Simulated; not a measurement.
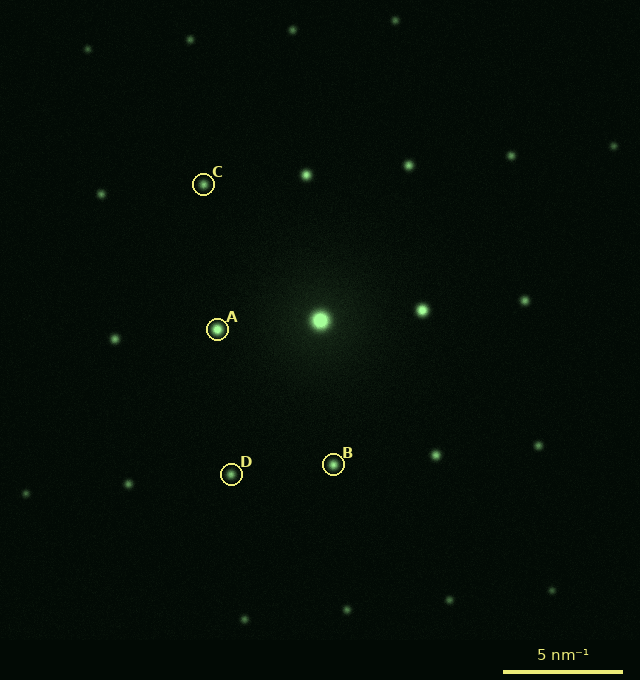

Simulated selected-area electron diffraction pattern (80 kV, kinematic approximation, thin crystal, B = 0.8 Å² for all atoms). The zone axis points towards the electron source and the pattern is seen from the source side.

Al, space group Im-3m (No. 229), a = 3.26 Å. Structure: the end point of a relaxation with the program, DFT, RPBE, plane waves (420 eV) with PAW, scalar-relativistic; the starting structure was generated, so it need not be a known form of this composition.

```csv
atom,site,symmetry,x,y,z
Al,2a,m-3m,0.0000,0.0000,0.0000
```

Spot A is indexed -1 1 0 and spot B 0 0 2.

Give hkl for C, D.

Answer. C = A − B = -1 1 -2 (d = 1.330 Å). D = A + B = -1 1 2 (d = 1.330 Å).

Give [uvw].

Answer. The cross product of A and B is parallel to [110]; every spot obeys hu + kv + lw = 0.

The RPBE relaxation behind this took 1.7 s of wall time on 2 threads (processor not recorded). The program was a development build.
